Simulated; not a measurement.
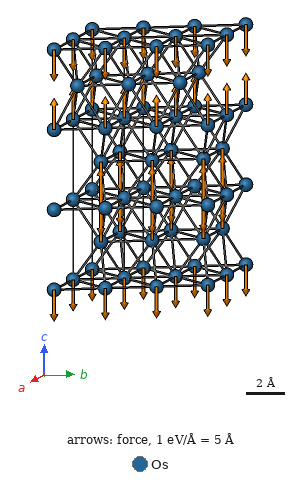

Starting geometry of a crystal of Os (a generated structure, set up in P-6m2) with the computed forces as orange arrows. The picture is a ball-and-stick view of the cell of the calculation, repeated 2 × 3 × 1 with one cell outlined, seen slightly off an axis.

Case: stacking ABABAC.

All numbers below come from DFT PBE, scalar-relativistic, plane waves, PAW. (plane-wave cutoff 420 eV; k-point mesh 18 × 18 × 4; occupations gaussian; smearing width 0.1 eV; no spin polarisation; cell and atoms relaxed; force threshold 0.01 eV/Å; at most 45 steps)

Q: What follows when this structure is relaxed?

A: It isn't relaxed: the largest force vector, on Os atoms, is 0.81 eV/Å. The atoms end up moving mostly along the starting forces (cosine between the two patterns 1.00). The largest moves relative to the cell, 0.041 Å, are those of Os atoms. The drawn cell changes as follows: a = b 2.753 → 2.745 Å (−0.3 %), c 13.053 → 13.155 Å (+0.8 %); the volume changes by +0.2 %. Near-neighbour distances that change, for instance: Os–Os 2.694 → 2.751 Å, Os–Os 2.694 → 2.672 Å, Os–Os 2.753 → 2.745 Å. The space group stays P-6m2 (No. 187). The energy falls by 48.9 meV per cell of the calculation in 3 accepted moves (6 points after the start). The largest force component goes from 0.81 to 0.0021 eV/Å. Pressure: 0.96 GPa at the start and 0.03 GPa at the end. The line search rejected the trial steps at points 1, 3 of the run, counted from 0. At 1 point the geometry stayed and the basis and grid were re-selected for the new cell (energy shift of 0.1 meV per cell of the calculation at most each time).

Cost: the PBE cell relaxation behind this (6 atoms in its input) needed 1.8 min of wall time on one thread of AMD EPYC 9R45 (Zen 5), with a peak memory of 0.69 GiB. Command: `dft run input.yaml --threads 1 --pin off --max-ram 2560MiB --backend cpu --events-out ev --progress --plain --runs-dir out`. The host was shared with other jobs. The program was a development build.
